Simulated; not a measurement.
```
Gd P
1.0
     5.73254    0.00000    0.00000
     0.00000    5.73254    0.00000
     0.00000    0.00000    5.73254
Gd P
4 4
Direct
  0.50000 0.00000 0.00000
  0.00000 0.50000 0.00000
  0.00000 0.00000 0.50000
  0.50000 0.50000 0.50000
  0.00000 0.00000 0.00000
  0.50000 0.50000 0.00000
  0.50000 0.00000 0.50000
  0.00000 0.50000 0.50000
```

Space group Fm-3m; started from the rocksalt prototype, which need not be the ambient phase; spin-polarised.

All numbers below come from DFT PBE, scalar-relativistic, plane waves, PAW.

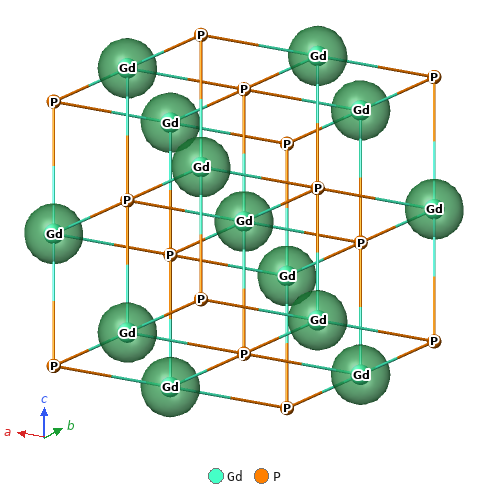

GdP. Isosurface of the spin density (up minus down) at +2 e/Å³ (green), seen at an oblique angle. Sticks mark near contacts.

The density is the valence pseudo-density of a PAW calculation; it isn't the true density close to the nuclei.

Which atoms carry the moments, and with what signs?

The largest spin moments sit on Gd: +6.9 μB (×4) in one cell of 8 atoms, with smaller moments on other sites: P (up to −0.07 μB): parallel main moments, as the calculation's own cell holds one site of this kind. The cell of the calculation (2 atoms) carries 7.0 μB of net spin moment.

Time and hardware: the run behind this (2 atoms in its input, 2 SCF iterations) took 10 s (wall time) on 2 threads of Intel Xeon Platinum 8488C (Sapphire Rapids), with a peak memory of 0.49 GiB. The host was shared, so the time is rough. The program was a development build.
